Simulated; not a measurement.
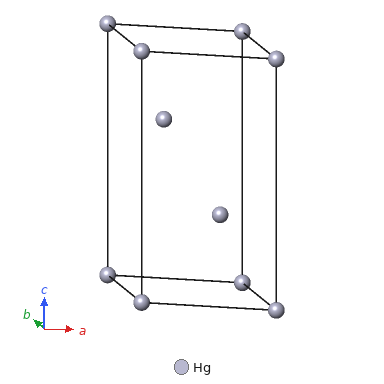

System: Hg, space group R-3m (No. 166). The picture shows the conventional cell.

The given structure:
```yaml
crystal:
  lattice:
    - [3.11473, 1.79829, 3.80350]
    - [-3.11473, 1.79829, 3.80350]
    - [0.00000, -3.59658, 3.80350]
  atoms:
    - { symbol: Hg, position: [0.00000, 0.00000, 0.00000] }
```

How it was computed, with an electronic-structure code: plane-wave DFT, scalar-relativistic PAW made under PBE with cores redone for the functional, no dispersion; the given relaxed cell is scaled uniformly, energy at zero smearing counts from the unscaled cell, pressure at the given Fermi-Dirac smearing is positive in compression. Level: BLYP, no spin polarisation.

wave cutoff 420 eV; smearing width 0.1 eV; k mesh 11×11×11.

V(given) is 127.82 Å³/atom.

Predict the energy change per atom against V/V(given). The V/V(given) takes the values 0.88, 0.92, 0.96, 1.00, 1.04, 1.08, 1.12.

The energy change per atom falls from 4.82 meV at V/V(given) 0.88 to −4.17 meV at 1.12.

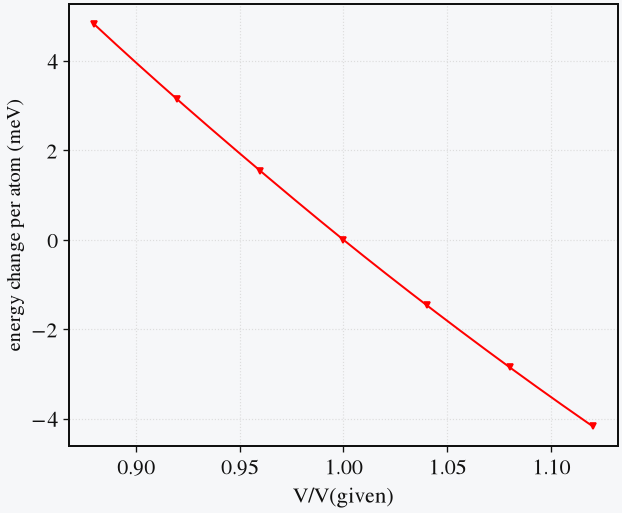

Caveats: bonds stretch with the cell, so the curve is stiffer than the relaxed crystal; no dispersion: the cell expands far past the measured one; the volumes run don't bracket the minimum of the energy, so any equilibrium value is extrapolated.

Cost: 7 timed runs behind this (BLYP equation of state) needed 2.1 to 2.7 s of wall time each (median 2.4 s), on 4 threads (processor not recorded). The program was a development build.
